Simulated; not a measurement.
Structure of ZrN:

```cif
data_structure
_symmetry_space_group_name_H-M 'Fm-3m'
_symmetry_Int_Tables_number 225
_cell_length_a 4.5516
_cell_length_b 4.5516
_cell_length_c 4.5516
_cell_angle_alpha 90.000
_cell_angle_beta 90.000
_cell_angle_gamma 90.000
_cell_volume 94.30
loop_
_atom_site_label
_atom_site_type_symbol
_atom_site_symmetry_multiplicity
_atom_site_Wyckoff_symbol
_atom_site_fract_x
_atom_site_fract_y
_atom_site_fract_z
_atom_site_occupancy
Zr1 Zr 4 b 0.50000 0.00000 0.00000 1
N1 N 4 a 0.00000 0.00000 0.00000 1
```

It is based on the input geometry of an electronic-structure calculation (not necessarily at equilibrium).

### Which powder rings are expected with λ = 0.7107 Å and a flat detector at 210 mm? List the innermost 5, leaving out those under 3 % of the strongest.

```csv
ring,radius,2θ (°),d (Å),hkl
1,58.4 mm,15.54,2.63,111
2,68.1 mm,17.97,2.28,200
3,100.2 mm,25.51,1.609,220
4,121.3 mm,30.01,1.372,311
5,128.1 mm,31.38,1.314,222
```

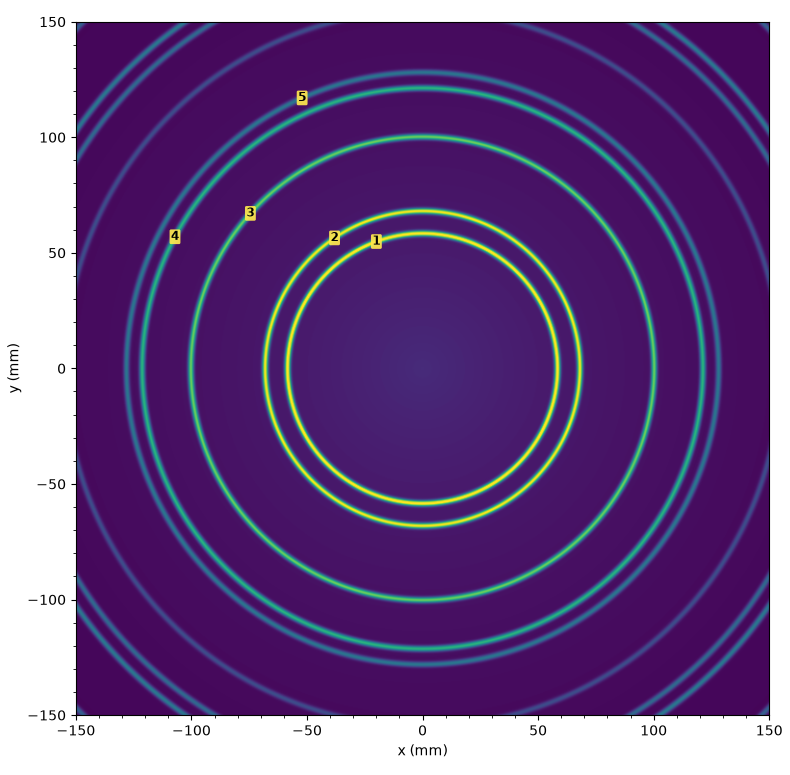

Simulated X-ray powder rings on a flat area detector normal to the beam: λ = 0.7107 Å, sample-to-detector distance 210 mm, axes in mm from the beam centre, for a fine-grained powder without texture. Kinematic intensities with B = 0.3 Å² for all atoms, without absorption; brightness goes as intensity to the power 0.6, clipped at the top. Reflections closer than the ring width show as one ring. The numbers mark the rings of the table.

Cost: the PBEsol single point behind this (2 atoms in its input) needed 3.4 s on 4 threads (processor not recorded). The command was `dft run input.yaml --threads 4 --pin off --max-ram 4096MiB --backend cpu --events-out ev --progress --plain --runs-dir out`. The program was a development build.
